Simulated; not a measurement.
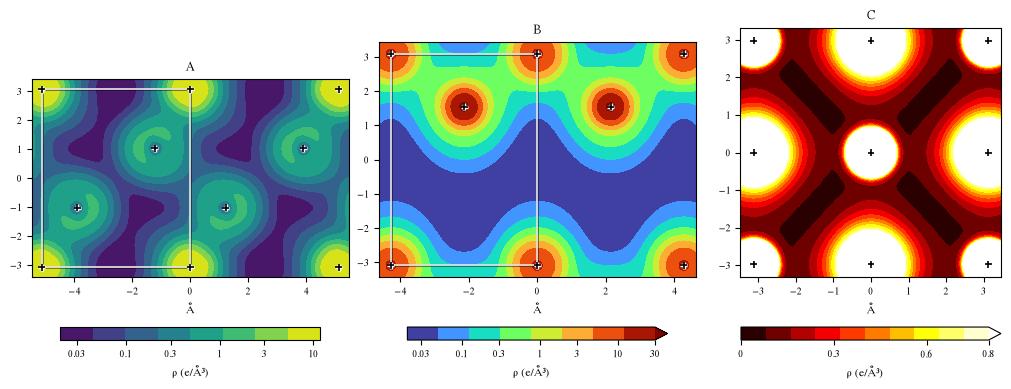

The valence charge density (pseudo) of 3 systems, each on a plane through atoms (crosses mark nuclei in the plane).

The calculation used DFT, HSE06, plane waves, PAW.

System 1: InAs, the (100) plane of the conventional cell. Space group I-4m2; started from the zincblende prototype, which need not be the ambient phase; changed on purpose from its base cell (epitaxial xy strain -1.0%).

System 2: PtS2, the (110) plane of the conventional cell. Space group P-3m1; started from the 1T (CdI2) bulk prototype, which need not be the ambient phase; not relaxed (largest force 0.4 eV/Å).

```yaml
crystal:
  lattice:
    - [3.55264, 0.00000, 0.00000]
    - [-1.77632, 3.07668, 0.00000]
    - [0.00000, 0.00000, 5.12271]
  atoms:
    - { symbol: Pt, position: [0.00000, 0.00000, 0.00000] }
    - { symbol: S, position: [0.33333, 0.66667, 0.23926] }
    - { symbol: S, position: [0.66667, 0.33333, 0.76074] }
```

System 3: MgTe, the (11̄0) plane of the conventional cell. Space group I4/mmm; started from the rocksalt prototype, which need not be the ambient phase; changed on purpose from its base cell (uniaxial z strain +5.0%); computed pressure about −2 GPa in this cell.

```cif
data_structure
_symmetry_space_group_name_H-M 'P 1'
_symmetry_Int_Tables_number 1
_cell_length_a 4.2079
_cell_length_b 4.2079
_cell_length_c 6.2483
_cell_angle_alpha 90.000
_cell_angle_beta 90.000
_cell_angle_gamma 90.000
_cell_volume 110.63
loop_
_atom_site_label
_atom_site_type_symbol
_atom_site_fract_x
_atom_site_fract_y
_atom_site_fract_z
_atom_site_occupancy
Mg1 Mg 0.00000 0.00000 0.00000 1
Mg2 Mg 0.50000 0.50000 0.50000 1
Te1 Te 0.50000 0.50000 0.00000 1
Te2 Te 0.00000 0.00000 0.50000 1
```

### Match each panel to its system.

Panel A is system 2, PtS2: the plane holds Pt and S. Pt–S (2.39 Å): ρ at the midpoint is about 0.68 e/Å³. Panel B is system 1, InAs: the plane holds In and As. In–As (2.64 Å): the density is about 0.41 e/Å³ at the midpoint. Panel C is system 3, MgTe: the plane holds Mg and Te. Mg–Te (2.98 Å): ρ at the midpoint is about 0.23 e/Å³.

Run times: 3 timed runs behind this (HSE06 single point; inputs of 2 to 3 atoms) took 1.7 to 2.4 min of wall time each, on 4 threads of Intel Xeon at 2.5 GHz (Skylake/Cascade Lake). Launch command: `dft run input.yaml --threads 4 --pin off --max-ram 4608MiB --backend cpu --events-out ev --progress --plain --runs-dir out`. The hosts were shared with other jobs. The program was a development build.
